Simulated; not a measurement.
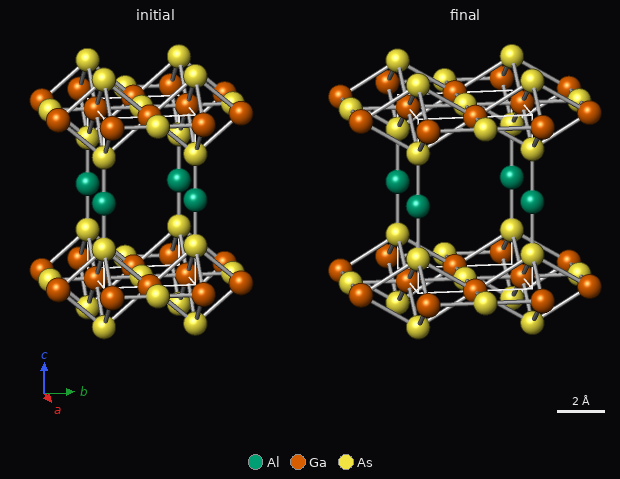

The structure of a crystal of AlGa₂As₃ (a generated structure, set up in P4/mmm) (coarse preliminary run) before (left) and after (right) a relaxation, at one scale.

The picture is a ball-and-stick view of the cell of the calculation, seen slightly off an axis.

All numbers below come from DFT PBE, scalar-relativistic, plane waves, PAW. Settings: plane-wave cutoff 420 eV; k-point mesh 4 × 4 × 2; occupations gaussian; smearing width 0.1 eV; no spin polarisation; cell and atoms relaxed; force threshold 0.04 eV/Å; at most 70 steps.

> What changed between the two?

The largest moves relative to the cell, 0.25 Å, are those of As atoms. Al and Ga stay in place. The volume changes by +60.2 %, with a = b 4.013 → 5.018 Å (+25.1 %), c 7.509 → 7.692 Å (+2.4 %). Some distances before and after: As–As 3.318 → 3.856 Å, As–Ga 2.006 → 2.509 Å, As–As 3.440 → 3.021 Å, Al–As 2.034 → 2.336 Å. Among the angles between lasting bonds that change: As–Ga–As 81.2° → 62.1°, As–Ga–As 98.8° → 117.9°, Ga–As–Ga 98.8° → 117.9°. The space group stays P4/mmm (No. 123). The energy falls by 8.902 eV per cell of the calculation in 8 accepted moves (10 points after the start). Largest force component: 3.3 eV/Å at the start, 0.026 eV/Å at the end. The pressure goes from 49.92 to 0.01 GPa. The SCF was repeated twice at an unchanged geometry on a basis and grid sized afresh for the cell, which shifted the energy by 0.309 eV per cell of the calculation at most.

Limits of the set-up: the k-point mesh may be coarse for a cell with partly filled bands.

Cost: the PBE cell relaxation behind this (6 atoms in its input) needed 1.9 min (wall time) on one thread of AMD EPYC (Zen 3), with a peak memory of 0.5 GiB. Command: `dft run input.yaml --threads 1 --pin off --max-ram 2560MiB --backend cpu --events-out ev --progress --plain --runs-dir out`. The host was shared, and the program was a development build.
